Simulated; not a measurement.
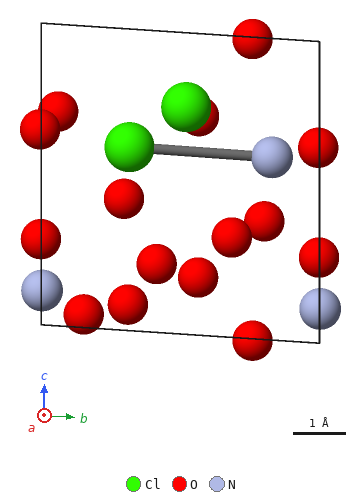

Starting frame of a dynamics run of an amorphous cell of composition NClO6 (16 atoms in the cell). The picture is a ball-and-stick view of the simulation cell, seen along the a axis. Bonds to atoms that aren't drawn are left out.

Theory: DFT, PAW plane waves, PBE.

The input:
```yaml
crystal:
  lattice:
    - [7.615859, 0.885454, -0.360335]
    - [0.185119, 5.453853, -0.350463]
    - [-0.639231, -0.123934, 5.886506]
  atoms:
    - { symbol: Cl, position: [0.11674, 0.316994, 0.608357] }
    - { symbol: Cl, position: [0.761295, 0.520902, 0.753461] }
    - { symbol: O, position: [0.646344, 0.311235, 0.085959] }
    - { symbol: O, position: [0.241309, 0.414673, 0.226708] }
    - { symbol: O, position: [0.330783, 0.801694, 0.392005] }
    - { symbol: O, position: [0.751101, 0.995648, 0.647796] }
    - { symbol: "N", position: [0.454248, 0.002622, 0.113907] }
    - { symbol: "N", position: [0.059947, 0.82957, 0.605669] }
    - { symbol: O, position: [0.209887, 0.759386, 0.993748] }
    - { symbol: O, position: [0.446094, 0.060509, 0.710908] }
    - { symbol: O, position: [0.401394, 0.566897, 0.726027] }
    - { symbol: O, position: [0.850972, 0.998496, 0.283951] }
    - { symbol: O, position: [0.648466, 0.684658, 0.331247] }
    - { symbol: O, position: [0.029071, 0.152383, 0.043777] }
    - { symbol: O, position: [0.531318, 0.297139, 0.435987] }
    - { symbol: O, position: [0.92807, 0.563646, 0.191213] }
kpoints:
  mp_grid: { grid: [2, 3, 3] }
magnetization:
  spin_polarized: false
scf:
  occupations: { method: cold, width: 0.15 }
hamiltonian:
  pseudopotentials: { kind: paw }
  xc: pbe
basis:
  ecutwfc: 420
md:
  timestep: 1.0
  n_steps: 30
  ensemble: nve
  temperature: 300.0
  initial_velocities: maxwell_boltzmann
  seed: 869598
```

Launched with:
```bash
dft run input.yaml --threads 2 --pin off --max-ram 2560MiB --backend cpu --events-out ev --progress --plain --runs-dir out
```

Q: Predict how the run goes.

A: Over the second half the temperature averages 3557 K (spread ±1605 K). It is well above the start because potential energy is released as heat. The potential energy still changes at the end, so equilibrium isn't shown. The potential energy in the second half lies on average 395 meV per atom below the first frame. Root-mean-square distances from the starting positions over the second half, with the common drift of all atoms taken out: N 0.42 Å, O 0.29 Å, Cl 0.12 Å. The run lasts only 30 fs, too short to tell vibration from diffusion. Bond changes: one N–O bond forms at about 23 fs. The total energy moves between −13 and 8.9 meV per atom from its start, in jumps that begin near 25 fs. That is too much for reliable dynamics.

Along the run (each row but the first and the last is the mean over the interval that it begins):

| time (fs) | potential energy (meV/atom) | T (K) |
| --- | --- | --- |
| 0.0 | 0.0 | 300 |
| 3.0 | -8.3 | 369 |
| 6.0 | -22.7 | 487 |
| 9.0 | -46.3 | 683 |
| 12.0 | -82.9 | 984 |
| 15.0 | -138.5 | 1445 |
| 18.0 | -224.2 | 2152 |
| 21.0 | -359.4 | 3270 |
| 24.0 | -571.1 | 5008 |
| 27.0 | -626.7 | 5434 |
| 30.0 | -558.7 | 4984 |

The paths of the atoms:

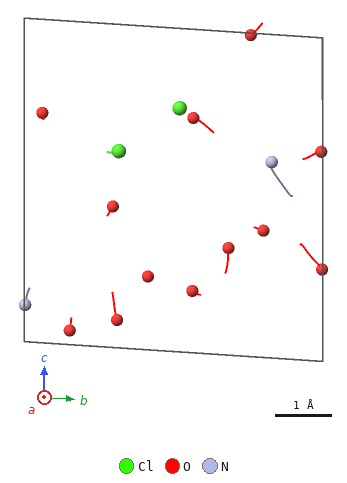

Limits of the set-up: the k-point mesh may be coarse for a cell with partly filled bands; the periodic images lie only 5.5 Å apart, so the values are limited by the cell's size.

The run took 98 s on 2 threads of AMD EPYC 7R13 Processor (Zen 3), on a shared host, peak memory 0.67 GiB.
